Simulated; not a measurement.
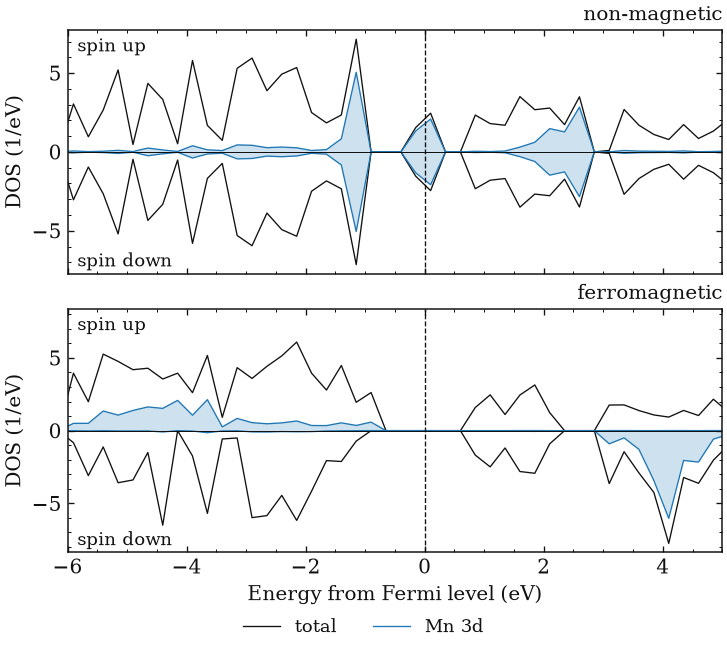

Spin-resolved densities of states of K₂MnSe₂O₆, space group P1 (No. 1), 11 atoms in the cell, in two magnetic states on the same cell (spin down negative; each from its own Fermi level; a run without spin polarisation is drawn as two equal halves). Level of theory: DFT with PBE, PAW plane waves, Ueff = 3.63 eV on Mn d, spin-polarised, 4×4×3 k mesh, Fermi-Dirac smearing of 0.026 eV.

### How does the magnetic order change the electronic structure?

Non-magnetic: metal; ferromagnetic: net moment 5.0 μB, local moments 5.0 μB in all, gap 1.64 eV.

### Which of these states is lowest in energy?

The ferromagnetic one; the non-magnetic state lies 396 meV an atom higher. Other orders weren't compared here.

The atoms aren't at rest in this cell (largest force 9.4 eV/Å), so the relaxed material can differ.

Of two timed runs behind this (inputs of 11 atoms), the shorter took 94 s of wall time and the longer 97 s, on 2 threads (processor not recorded). The program was a development build.
